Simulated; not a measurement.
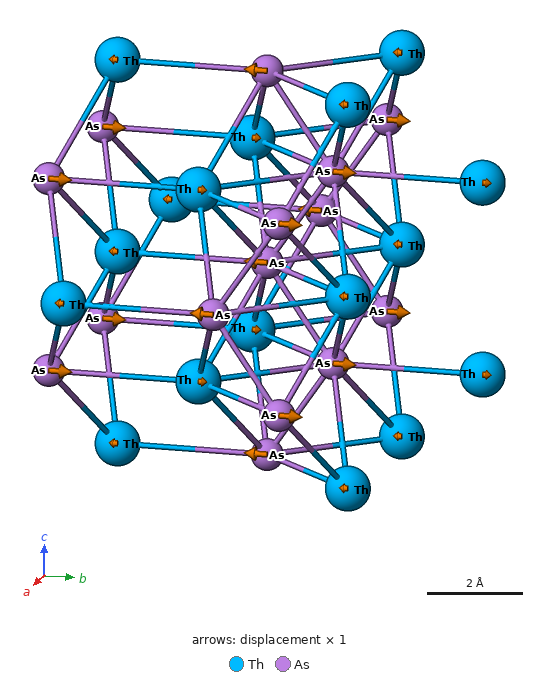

A relaxation of crystalline ThAs (built on the CrB type) (coarse preliminary run). The starting structure is drawn; orange arrows show the displacements (the part carried along by the change of the cell is left out), at their true length.

Style: ball-and-stick. Shown: the atoms within 5.8 Å of the atom that moves most (axes of the conventional cell (2 times the calculation's cell)), slightly off an axis. Lengths and directions refer to the drawn axes.

Computed with DFT PBE, scalar-relativistic, plane waves, PAW. (plane-wave cutoff 420 eV; k-point mesh 6 × 6 × 4; occupations gaussian; smearing width 0.05 eV; no spin polarisation; cell relaxed at fixed volume; force threshold 0.04 eV/Å; at most 40 steps)

Atoms of which element are displaced furthest, and by how much?

Answer. Arsenic: up to 0.53 Å, against 0.20 Å for thorium.

Describe the change and its energy.

Answer. The largest moves relative to the cell, 0.53 Å, are those of As atoms. Largest moves by element: As 0.53 Å, Th 0.20 Å. The drawn cell changes at constant volume: a 4.288 → 3.914 Å (−8.7 %), b 11.332 → 11.460 Å (+1.1 %), c 4.225 → 4.577 Å (+8.3 %). Some distances before and after: As–As 2.563 → 3.409 Å, As–Th 3.295 → 3.007 Å, As–Th 3.197 → 3.354 Å, As–Th 3.148 → 3.018 Å. The space group stays Cmcm (No. 63). The energy falls by 1.640 eV per cell of the calculation in 5 accepted moves (7 points after the start). The largest force component goes from 2 to 0.0054 eV/Å. Pressure: −0.05 GPa at the start and 0.95 GPa at the end. The line search rejected the trial step at point 5 of the run, counted from 0. At 1 point the geometry stayed and the basis and grid were re-selected for the new cell (energy shift of 1.2 meV per cell of the calculation at most each time).

Limits of the set-up: the k-point mesh may be coarse for a cell with partly filled bands.

Time and hardware: the PBE fixed-volume relaxation behind this (4 atoms in its input) needed 59 s of wall time on 2 threads (processor not recorded). The program was a development build.
